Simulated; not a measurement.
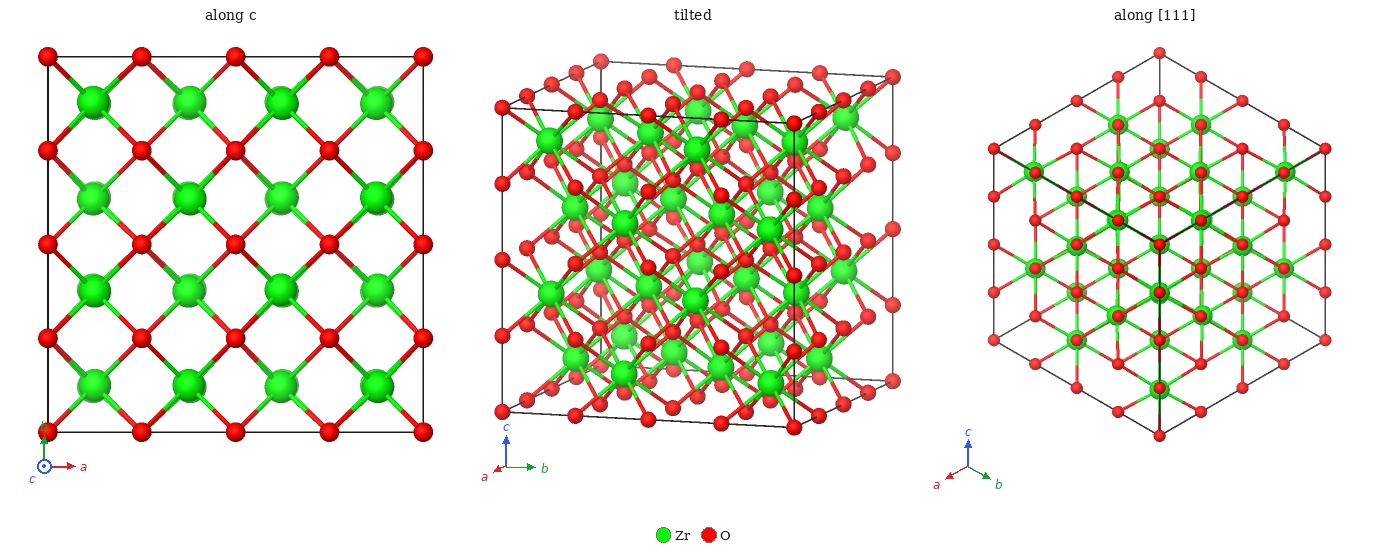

Ball-and-stick representation of a periodic structure, projected along the c axis, slightly off an axis and along [111]. The frame is the conventional unit cell; atoms at its boundary are shown with their periodic copies.

A stick is drawn for O–Zr up to 2.76 Å (cut-off distances).

The composition is ZrO$_{2}$.

Question: What lies around O?

Answer: Each O has four Zr in a tetrahedral arrangement.

Question: Give the coordination environment of Zr.

Answer: Each Zr has eight O in a distorted cubic arrangement. Some metal-metal contacts may not be counted.

Question: What do the bonds build: molecules, chains, layers or a framework?

Answer: The bonds build a three-dimensional framework.

Provenance: a known structure type with a point defect put in; not relaxed. An electronic-structure calculation with the program was run on it.

At this level of theory the cell isn't at rest (compressed, at 14 GPa and forces up to 1.5 eV/Å), so its distances can differ from those at equilibrium, the more so the softer the solid.

Cost: the run behind this (24 atoms in its input) took 62 s of wall time on 4 threads (processor not recorded). The program was a development build.
